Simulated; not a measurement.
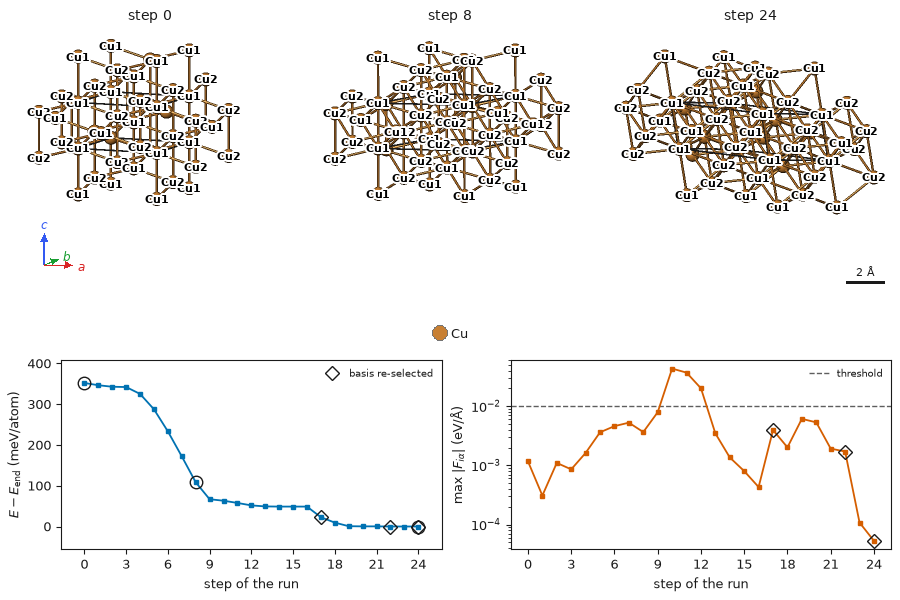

Frames of a relaxation of solid Cu (a generated structure, set up in I4_1/amd), marked on the history of the run. A ball-and-stick model of the conventional cell (2 times the calculation's cell), seen slightly off an axis. Lengths and directions refer to the drawn axes.

Phase: beta-Sn type.

Computed with an electronic-structure code, DFT, r2SCAN, plane waves (500 eV) with PAW, scalar-relativistic. (plane-wave cutoff 500 eV; k-point mesh 14 × 14 × 10; occupations fermi dirac; smearing width 0.1 eV; no spin polarisation; cell and atoms relaxed; force threshold 0.01 eV/Å; at most 60 steps)

**Describe the path.**

The energy falls by 352 meV per atom in 21 accepted moves (24 points after the start). Largest force component: 0.0012 eV/Å at the start, under 0.0001 eV/Å at the end. Pressure: 2.07 GPa at the start and 0.00 GPa at the end. The SCF was repeated 3 times at an unchanged geometry on a basis and grid sized afresh for the cell, which shifted the energy by 26.1 meV per atom at most. The largest moves relative to the cell, 0.18 Å, are those of Cu1 and Cu2. Cu1 goes along [1 −1 0]. The drawn cell changes as follows: a = b 4.495 → 4.844 Å (+7.8 %), c 2.454 → 2.530 Å (+3.1 %), α 90.0° → 105.1°, β 90.0° → 105.1°, γ 90.0° → 53.8°; the volume changes by −7.6 %. Near-neighbour distances that change, for instance: Cu1–Cu1 3.407 → 2.531 Å, Cu1–Cu2 2.905 → 2.532 Å, Cu1–Cu2 (another image) 2.330 → 2.529 Å, Cu1–Cu1 (another image) 2.454 → 2.530 Å. New near contacts form: Cu1–Cu1 (3.41 → 2.53 Å), Cu2–Cu2 (3.41 → 2.53 Å). Bond angles that change, for instance: Cu2–Cu1–Cu2 94.0° → 146.3°, Cu2–Cu1–Cu2 94.0° → 60.1°, Cu2–Cu1–Cu2 94.0° → 109.5°. The space group (tolerance 0.01 Å) goes from I4_1/amd (No. 141) to P6_3/mmc (No. 194). Energy changes below include the shifts from bases selected anew. From step 0 to 8: volume −7.0 %, energy −244 meV per atom. From step 8 to 24: Cu atoms move most (0.18 Å), volume −0.6 %, energy −109 meV per atom.

Cost: the r2SCAN relaxation behind this (2 atoms in its input) needed 18 min (wall time) on one thread of Intel Xeon Platinum 8259CL (Skylake/Cascade Lake). Command: `dft run input.yaml --threads 1 --pin off --max-ram 3584MiB --backend cpu --events-out ev --progress --plain --runs-dir out`. The host was shared, so the time is rough. The program was a development build.
